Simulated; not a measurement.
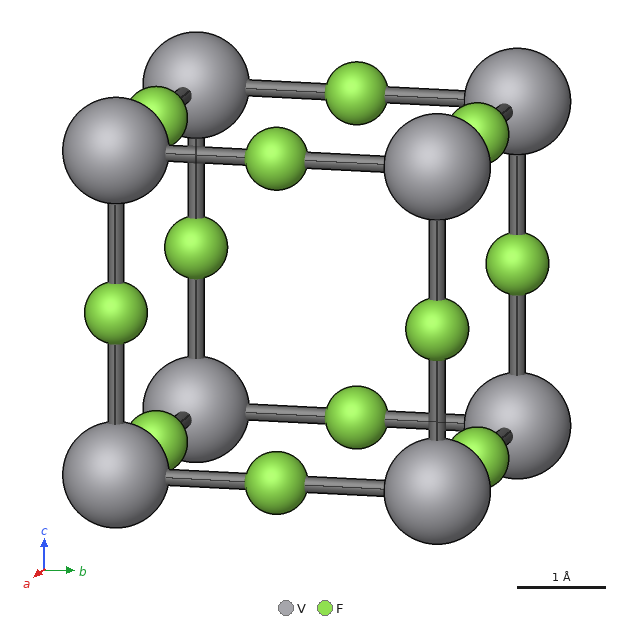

The structure above is drawn in ball-and-stick style and viewed slightly off an axis. The lines enclose the simulation cell; boundary atoms appear with their images.

```xyz
4
Lattice="3.7948 0.0000 0.0000 0.0000 3.7948 0.0000 0.0000 0.0000 3.7948" Properties=species:S:1:pos:R:3 pbc="T T T"
V     0.0000    0.0000    0.0000
F     1.8974    0.0000    0.0000
F     0.0000    1.8974    0.0000
F     0.0000    0.0000    1.8974
```

All computed values are from the program, DFT, PAW plane waves, r2SCAN. Settings: plane waves up to 500 eV, a 5×5×5 k-point grid, Fermi-Dirac smearing of 0.011 eV, collinear spins. The state is ferromagnetic.

What charge does Bader's analysis assign to each element?

Answer. V +2.14 e; F -0.71 e.

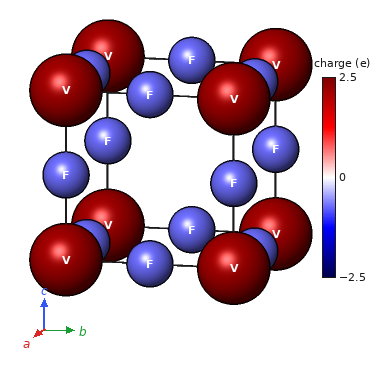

The atoms coloured by those charges.

Where the cell comes from: a generated cell, made by putting these elements into a known structure type (the compound may or may not exist in this form). No relaxation was applied. An electronic-structure calculation with the program was run on it.

At this level of theory the cell isn't at rest (compressed, at 5 GPa), so its distances can differ from those at equilibrium, the more so the softer the solid, and its magnetic state may change on relaxation.

Timing: the run behind this (4 atoms in its input) took 34 s (wall time) on one thread (processor not recorded). The program was a development build.
